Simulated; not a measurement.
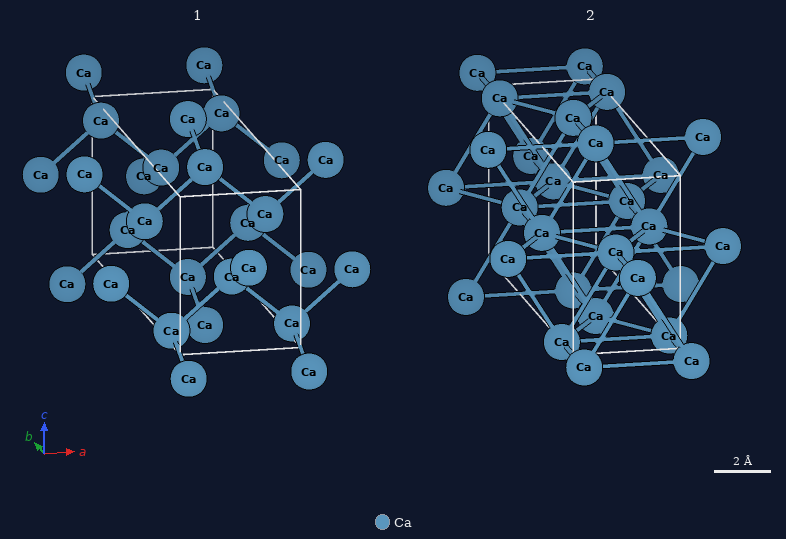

Two geometries of solid Ca (built on the black phosphorus_64 type) (coarse preliminary run), drawn at one scale. One is the start of a relaxation, the other its converged end. The picture is a ball-and-stick view of the conventional cell (2 times the calculation's cell), seen slightly off an axis. Lengths and directions refer to the drawn axes.

Method: DFT PBE, scalar-relativistic, plane waves, PAW. (plane-wave cutoff 420 eV; k-point mesh 4 × 4 × 4; occupations gaussian; smearing width 0.1 eV; no spin polarisation; cell and atoms relaxed; force threshold 0.04 eV/Å; at most 70 steps)

Q: Which one is relaxed?

A: Structure 2 is the relaxed one. Case: black phosphorus type (Cmce, No. 64). After 5 accepted moves (6 points after the start) the energy has fallen by 1077 meV per atom. Largest force component: 2.1 eV/Å at the start, 0.023 eV/Å at the end. The pressure goes from 2.66 to 0.16 GPa. The SCF was repeated once at an unchanged geometry on a basis and grid sized afresh for the cell, which shifted the energy by less than 0.05 meV per atom at most. The largest moves relative to the cell, 0.73 Å, are those of Ca atoms. The drawn cell changes as follows: a 4.421 → 3.938 Å (−10.9 %), b 14.025 → 13.511 Å (−3.7 %), c 5.850 → 6.394 Å (+9.3 %); the volume changes by −6.2 %. Some distances before and after: Ca–Ca 4.917 → 3.750 Å, Ca–Ca 2.897 → 3.753 Å, Ca–Ca 4.551 → 3.756 Å, Ca–Ca 2.944 → 3.564 Å. New near contacts form: Ca–Ca (4.55 → 3.76 Å), Ca–Ca (4.92 → 3.75 Å). Bond angles that change, for instance: Ca–Ca–Ca 99.5° → 63.3°, Ca–Ca–Ca 103.4° → 90.0°. The space group (tolerance 0.01 Å) goes from Cmce (No. 64) to Fmmm (No. 69).

The PBE cell relaxation behind this (4 atoms in its input) needed 20 s (wall time) on one thread (processor not recorded). The program was a development build.
